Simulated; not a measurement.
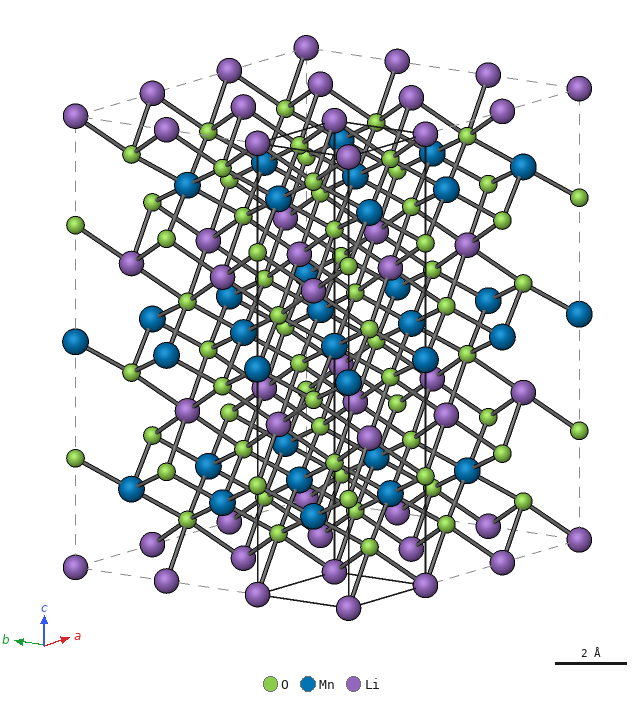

A ball-and-stick rendering, viewed from a general direction. A block of 3×3×1 cells is shown, with one conventional unit cell in solid outline.

LiMnO2, space group R-3m (No. 166), a = 2.80 Å, b = 2.80 Å, c = 13.91 Å, α = 90.00°, β = 90.00°, γ = 120.00°.

Method used: DFT, PAW plane waves, r2SCAN. It ran with 500 eV cutoff, k-points about 0.38 Å⁻¹ apart, Gaussian smearing of 0.088 eV, collinear spins. The state is ferromagnetic, in a cell of 8 atoms.

### How large a gap does the method give, if there is one?

A metal: bands cross the Fermi level.

### State the hydrostatic pressure.

The computed pressure is 10.8 GPa (compressed: it would expand). The stress isn't hydrostatic: its largest component is 13.9 GPa in size.

About the cell: it is a generated cell, made by putting these elements into a known structure type (the compound may or may not exist in this form), and it is unrelaxed. The program was used for an electronic-structure calculation on it.

At this level of theory the cell isn't at rest (compressed, at 11 GPa and force components up to 0.8 eV/Å), so its distances can differ from those at equilibrium, the more so the softer the solid, and its magnetic state may change on relaxation.

Timing: the run behind this (8 atoms in its input) took 2.3 min on one thread (processor not recorded). The program was a development build.
